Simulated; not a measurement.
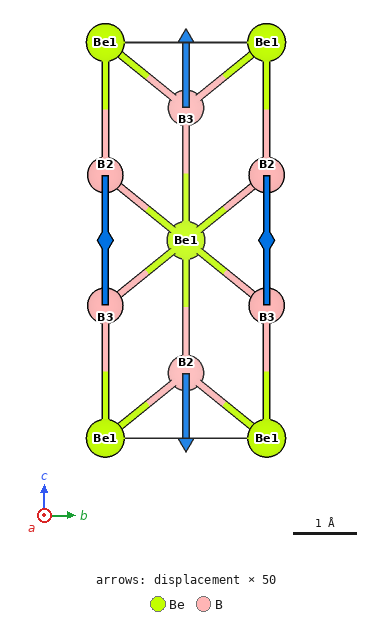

A relaxation of solid BeB₂ (built on the MoSi2 (C11b)_139 type) (coarse preliminary run). The starting structure is drawn; blue arrows show the displacements (the part carried along by the change of the cell is left out), magnified 50 times.

A ball-and-stick model of the conventional cell (2 times the calculation's cell), seen along the a axis. Lengths and directions refer to the drawn axes.

Case: MoSi2 (C11b) type (I4/mmm, No. 139).

The calculation used DFT PBE, scalar-relativistic, plane waves, PAW.

Input
```yaml
crystal:
  lattice:
    - [-1.2892191787, 1.2892191787, 3.1626157978]
    - [1.2892191787, -1.2892191787, 3.1626157978]
    - [1.2892191787, 1.2892191787, -3.1626157978]
  atoms:
    - { symbol: Be, position: [0.0, 0.0, 0.0] }
    - { symbol: B, position: [0.665, 0.665, 0.0] }
    - { symbol: B, position: [0.335, 0.335, 0.0] }
basis:
  ecutwfc: 420
kpoints:
  mp_grid: { grid: [10, 10, 10] }
hamiltonian:
  xc: pbe
scf:
  occupations: { method: gaussian, width: 0.1 }
  lower_state_search: "off"
output:
  forces: true
  stress: true
  eigenvalues: true
relax:
  adjacent_minimum: "off"
  f_tol: 0.04
  max_steps: 70
  cell: { stress_tol: 0.4 }
```

Launched with:
```bash
dft run input.yaml --threads 1 --pin off --max-ram 2560MiB --backend cpu --events-out ev --progress --plain --runs-dir out
```

Atoms of which element are displaced furthest, and by how much?

Answer. Boron: up to 0.026 Å, against 0.000 Å for beryllium.

What did the optimiser do to the structure, and how much energy did it gain?

Answer. The largest moves relative to the cell, 0.026 Å, are those of B2 and B3. B3 goes along +c. Be stays in place. The drawn cell changes as follows: a = b 2.578 → 2.818 Å (+9.3 %), c 6.325 → 5.299 Å (−16.2 %); the volume changes by +0.1 %. Near-neighbour distances that change, for instance: B2–B3 2.087 → 1.697 Å, Be1–B2 2.119 → 1.801 Å, Be1–B2 (another image) 2.101 → 2.166 Å. New bonds form: B2–B3 (2.09 → 1.70 Å). Among the angles between lasting bonds that change: Be1–B2–Be1 120.4° → 133.9°, Be1–B2–Be1 119.8° → 113.1°, Be1–B2–Be1 75.7° → 81.2°. The space group stays I4/mmm (No. 139). The energy falls by 442 meV per atom in 8 accepted moves (10 points after the start). The largest force component goes from 0.99 to under 0.0001 eV/Å. The pressure goes from −8.03 to 0.01 GPa. At 2 points the geometry stayed and the basis and grid were re-selected for the new cell (energy shift of 1.9 meV per atom at most each time). Cost: 13 s on 1 thread of Arm Neoverse V2 (shared host), peak memory 0.29 GiB.
